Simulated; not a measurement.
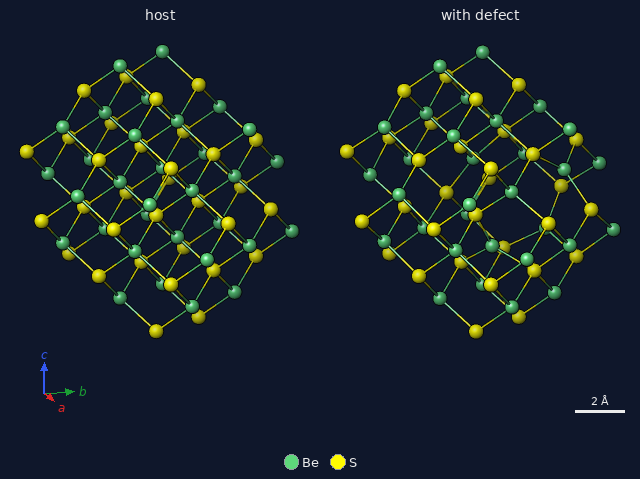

Left: perfect BeS. Right: the same region with a pair of point defects, after relaxing the atoms in a supercell of 64 sites. The picture is a ball-and-stick view of the atoms within 6.0 Å of one point, seen slightly off an axis.

These are results of an electronic-structure code, DFT, PBEsol, PAW, plane waves, not measurements. Settings: plane-wave cutoff 420 eV; k-point mesh 1 × 1 × 1; mesh shifted by (0.25, 0.25, 0.25); no spin polarisation. Fermi-Dirac smearing of 0.01 eV. The axes drawn are those of the host's conventional cell.

### Which defect is it?

A beryllium atom is taken out (a vacancy) and a sulfur atom is taken out (a vacancy), the two sites 4.0 Å apart.

The charge state of the cell is 0.

### How does the lattice respond?

Around the empty Be site the host had 4 S at 2.09 Å; after relaxation the nearest atoms are 4 S at 2.05 to 2.09 Å. Around the empty S site the host had 4 Be at 2.09 Å; after relaxation the nearest atoms are 4 Be at 2.63 to 2.65 Å. Of the host's atoms, a beryllium atom moves furthest from its site, by 0.56 Å.

Cost: the PBEsol relaxation behind this (62 atoms in its input) took 21 s (wall time) on 8 threads of Intel Xeon 6975P-C. Command: `dft run in.yaml --threads 8 --pin off --max-ram 13300MiB --runs-dir r --events-out ev --progress --plain`. The machine was shared, and the program was a development build.
